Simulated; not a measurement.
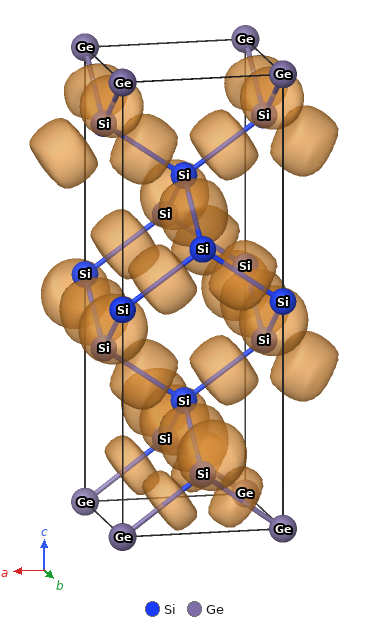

Figure. Si$_{7}$Ge. Isosurface of the electron localisation function at 0.7 (orange), seen at an oblique angle. Only the valence region is drawn (cores and ρ < 0.01 e/Å³ removed). Sticks mark near contacts.

Space group P-4m2; a generated structure, not necessarily the stable one.

Method: DFT PBE, scalar-relativistic, plane waves, PAW.

Core electrons are frozen (PAW), and the valence fields are smoothed inside the atomic spheres.

> Identify the bonds, lone pairs and shells in this picture.

At this value the surface marks out four regions between bonded Ge–Si atoms (shared pairs) and twelve regions between bonded Si–Si atoms (shared pairs), counted in one cell of 8 atoms. Any copies at cell faces, edges or corners count once. Along the contacts the grid gives the following. Si–Si (2.37 Å): the ELF peaks at about 0.95 between the atoms; localised, covalent bonding. Si–Ge (2.41 Å): the ELF peaks at about 0.95 between the atoms, as expected for localised, covalent bonding.

The PBE cell relaxation behind this (8 atoms in its input) needed 4.8 min on one thread of Intel Xeon at 2.5 GHz (Skylake/Cascade Lake), with a peak memory of 0.56 GiB. The host was shared with other jobs. The program was a development build.
